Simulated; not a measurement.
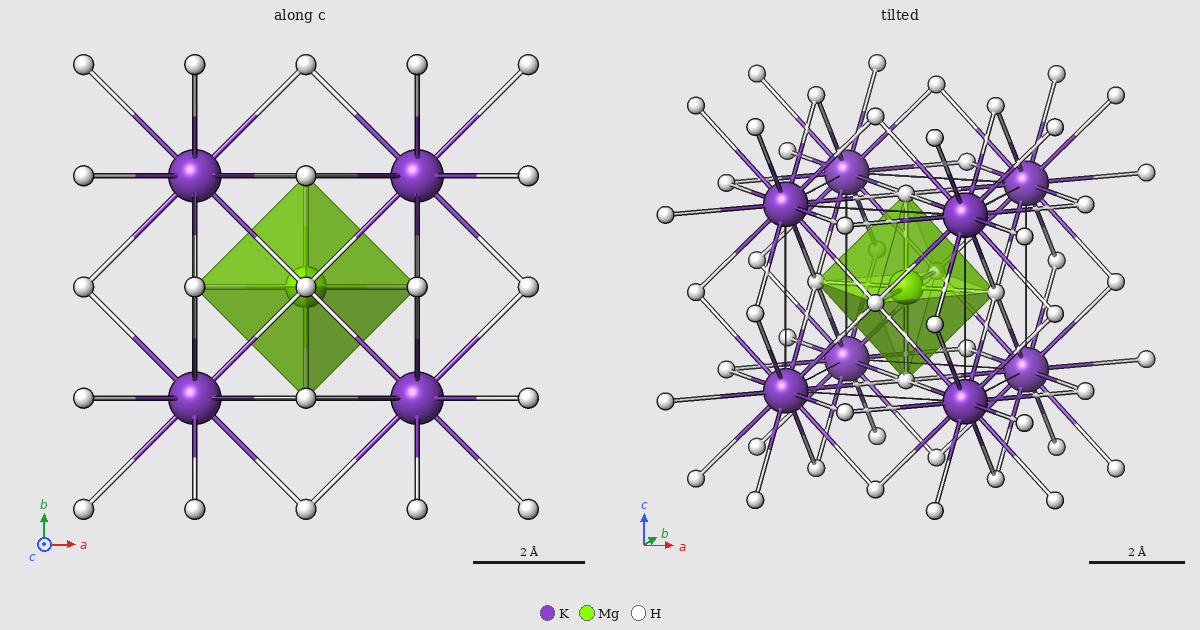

Polyhedral drawing of the structure, looking along the c axis and slightly off an axis. One conventional unit cell is framed, with atoms on its boundary repeated. Some atoms of the next cells are drawn as well.

KMgH$_{3}$, space group Pm-3m (No. 221), a = 4.02 Å, b = 4.02 Å, c = 4.02 Å, α = 90.00°, β = 90.00°, γ = 90.00°.

The numbers come from DFT LDA, scalar-relativistic, plane waves, PAW, using a kinetic-energy cutoff of 420 eV, an 8×8×8 mesh of k-points, Gaussian smearing of 0.02 eV, no spin polarisation.

How large a gap does the method give, if there is one?

Answer. A semiconductor at this level, with a gap of 2.06 eV, indirect; the smallest direct gap is 4.22 eV.

How far is the cell from zero pressure?

Answer. The computed pressure is -2.9 GPa (stretched: it would shrink).

It derives from a structure based on an entry of the Crystallography Open Database. Earlier steps of the study may have refined or changed the cell and positions. It was run through an electronic-structure code as a DFT input.

Run time: the LDA single point behind this (5 atoms in its input) took 43 s of wall time on one thread of Arm Neoverse V2, with a peak memory of 0.4 GiB. The host was shared, so the time is rough. The program was a development build.
